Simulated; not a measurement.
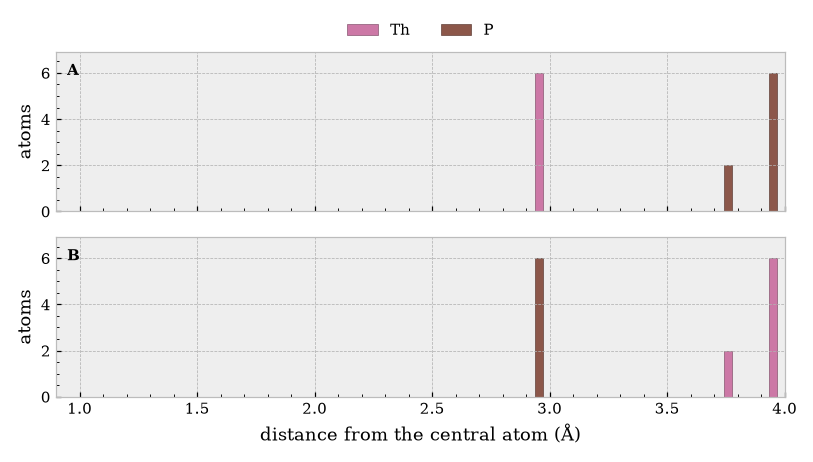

Neighbour shells computed from the structure of ThP: each bar gives the number of atoms of one element at one distance (within 0.03 Å) from a central atom. Structure used: the input geometry of an electronic-structure calculation (not necessarily at equilibrium); the starting structure was generated, so it need not be a known form of this composition.

```
a = 3.951 Å, b = 3.951 Å, c = 3.757 Å, α = 90.00°, β = 90.00°, γ = 120.00°
Th1  0.0000  0.0000  0.0000
P2  0.6667  0.3333  0.5000
```

Which atom of the list is the centre of each panel?

Answer. panel A: P2; panel B: Th1.

List the closest shells (up to six) of each central atom.

Answer. Panel A: 6 Th at 2.96 Å, 2 P at 3.76 Å, 6 P at 3.95 Å
Panel B: 6 P at 2.96 Å, 2 Th at 3.76 Å, 6 Th at 3.95 Å

Time and hardware: a run of the PBE single point behind this (2 atoms in its input) took 17 s (wall time) on 2 threads of Arm Neoverse V2, with a peak memory of 0.41 GiB. The host was shared, and the program was a development build.
